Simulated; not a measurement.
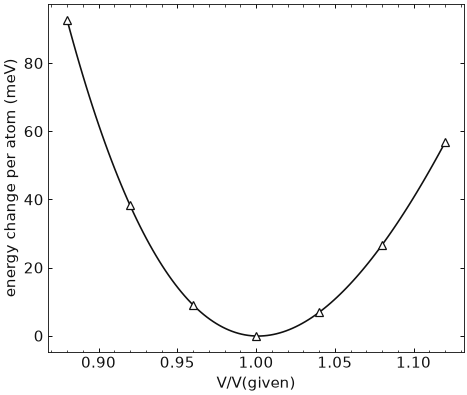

The figure shows the energy change per atom against V/V(given).

Method: plane-wave DFT, scalar-relativistic PAW made under PBE with cores redone for the functional, no dispersion; the given relaxed cell is scaled uniformly, energy at zero smearing counts from the unscaled cell, pressure at the given Fermi-Dirac smearing is positive in compression. Level: PBE, no spin polarisation.

Question: For which of these solids was it computed?
A. Mg, P6_3/mmc (No. 194), 22.9 Å³/atom
B. Yb, Pm-3m (No. 221), 38.9 Å³/atom
C. Sb, Fm-3m (No. 225), 27.4 Å³/atom

Answer: C, Sb: energy change per atom from 0.00 meV to 92.80 meV, V0 27.48 Å³/atom, B0 58 GPa. The others give: Yb, energy change per atom from 0.00 meV to 19.38 meV, V0 38.41 Å³/atom, B0 11 GPa; Mg, energy change per atom from 0.00 meV to 46.65 meV, V0 22.96 Å³/atom, B0 36 GPa.

Timing: 21 timed runs behind this (PBE equation of state) took 1.9 to 9.5 s of wall time each (median 5.3 s), on one thread (processor not recorded). The program was a development build.
